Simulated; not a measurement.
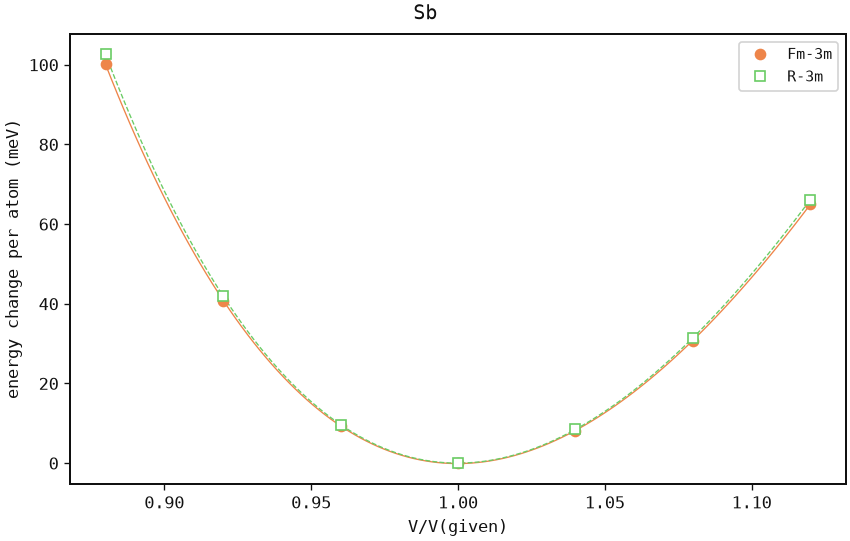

The figure shows the energy change per atom against V/V(given), with one curve for each structure, for Sb. Each energy curve has its own zero, so the curves don't rank the structures.

Computed with an electronic-structure code: plane-wave DFT, scalar-relativistic PAW made under PBE with cores redone for the functional, no dispersion; the given relaxed cell is scaled uniformly, energy at zero smearing counts from the unscaled cell, pressure at the given Fermi-Dirac smearing is positive in compression. Level: LDA, no spin polarisation.

wave cutoff 420 eV; smearing width 0.1 eV.

Settings that differ: Fm-3m: k mesh 13×13×13; R-3m: k mesh 15×15×15; V(given) differs: Fm-3m 25.71 Å³/atom, R-3m 29.17 Å³/atom.

Order the curves by fitted bulk modulus, smallest first.

R-3m 62.0, Fm-3m 69.0 GPa.

Caveats: bonds stretch with the cell, so the curve is stiffer than the relaxed crystal (R-3m).

Time and hardware: 14 timed runs behind this took 0.72 to 9.8 s of wall time each (median 4.2 s), on 2 to 4 threads (processor not recorded). The program was a development build.
